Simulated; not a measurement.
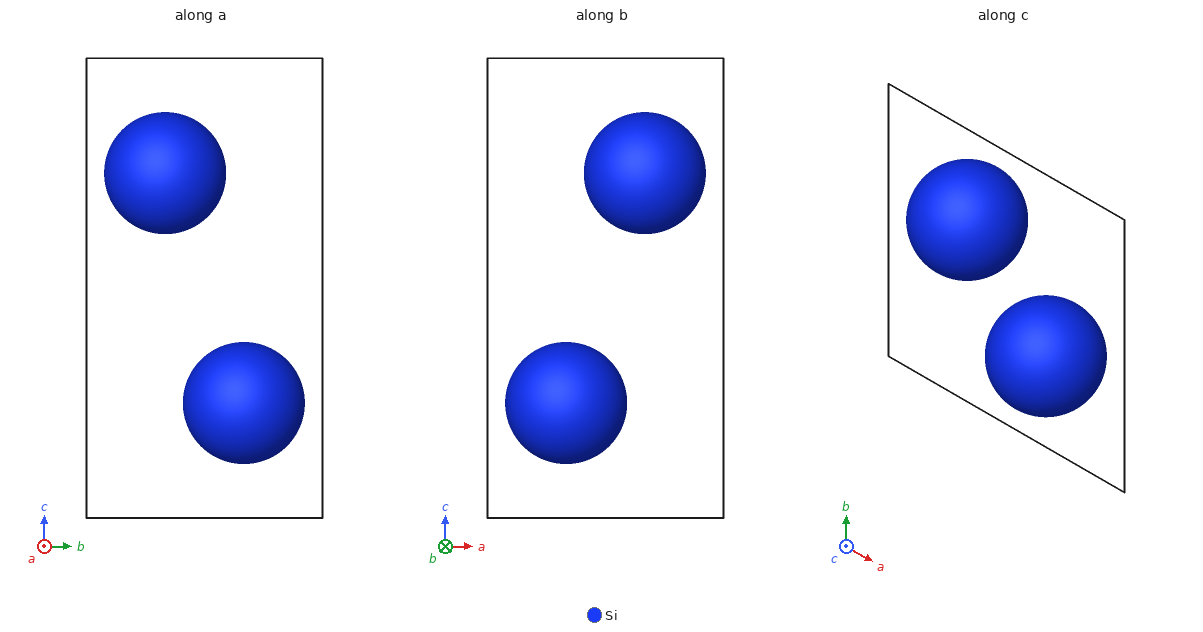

An orthographic spheres-only view of the structure, along the a axis, along the b axis and along the c axis. The conventional unit cell is drawn as a box.

Lattice parameters: a = 2.593 Å, b = 2.593 Å, c = 4.373 Å, α = 90.00°, β = 90.00°, γ = 120.00°.

Question: Transcribe the picture into a table of Wyckoff sites.

Answer: Space group P6_3/mmc (No. 194).
| atom | site | x | y | z |
| --- | --- | --- | --- | --- |
| Si | 2c | 0.3333 | 0.6667 | 0.2500 |

The model was built from a structure type filled with this element by a generator (whether the element takes this form wasn't checked). Earlier steps of the study may have refined or changed the cell and positions. The program was used for an electronic-structure calculation on it.

At this level of theory the cell isn't at rest (compressed, at 9 GPa), so its distances can differ from those at equilibrium, the more so the softer the solid.

Time and hardware: the run behind this (2 atoms in its input) took 0.7 s of wall time on 2 threads (processor not recorded). The program was a development build.
